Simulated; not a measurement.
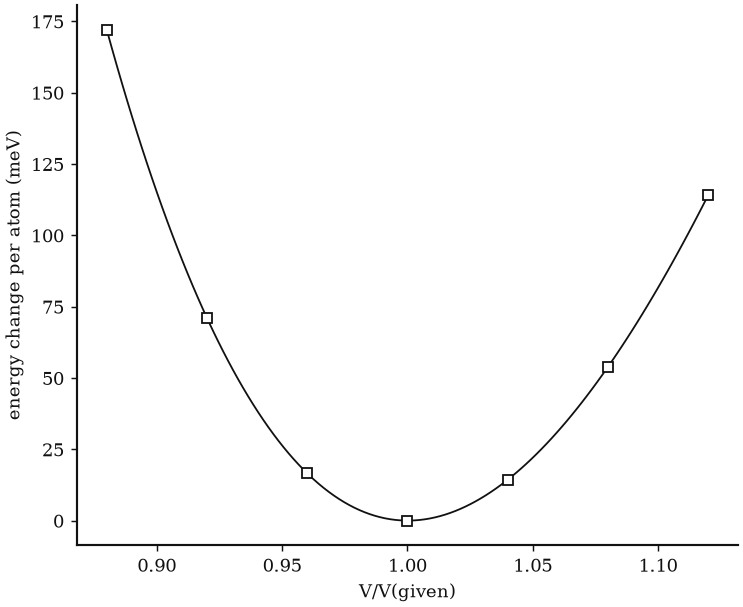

The figure shows the energy change per atom against V/V(given) for Cr, space group Fm-3m (No. 225).

The given structure:
```yaml
crystal:
  lattice:
    - [0.00000, 1.77153, 1.77153]
    - [1.77153, 0.00000, 1.77153]
    - [1.77153, 1.77153, 0.00000]
  atoms:
    - { symbol: Cr, position: [0.00000, 0.00000, 0.00000] }
```

How it was computed, with an electronic-structure code: plane-wave DFT, scalar-relativistic PAW made under PBE with cores redone for the functional, no dispersion; the given relaxed cell is scaled uniformly, energy at zero smearing counts from the unscaled cell, pressure at the given Fermi-Dirac smearing is positive in compression. Level: LDA, spin-polarised. The state reached is without moments.

```
       setting     value
   wave cutoff    420 eV
smearing width   0.05 eV
        k mesh  17×17×17
```

V(given) is 11.12 Å³/atom.

From this curve and the settings, what does the calculation give for the pressure at the same points?

The pressure falls from 45.95 GPa at V/V(given) 0.88 to −24.67 GPa at 1.12, and changes sign near 1.00.

```tsv
V/V(given)	pressure (GPa)
0.88	45.95
0.92	27.56
0.96	12.48
1.00	0.16
1.04	-9.88
1.08	-18.04
1.12	-24.67
```

Caveats: search for a lower magnetic state is off.

Timing: 7 timed runs behind this needed 1.2 to 1.7 s of wall time each (median 1.3 s), on 2 threads (processor not recorded). The program was a development build.
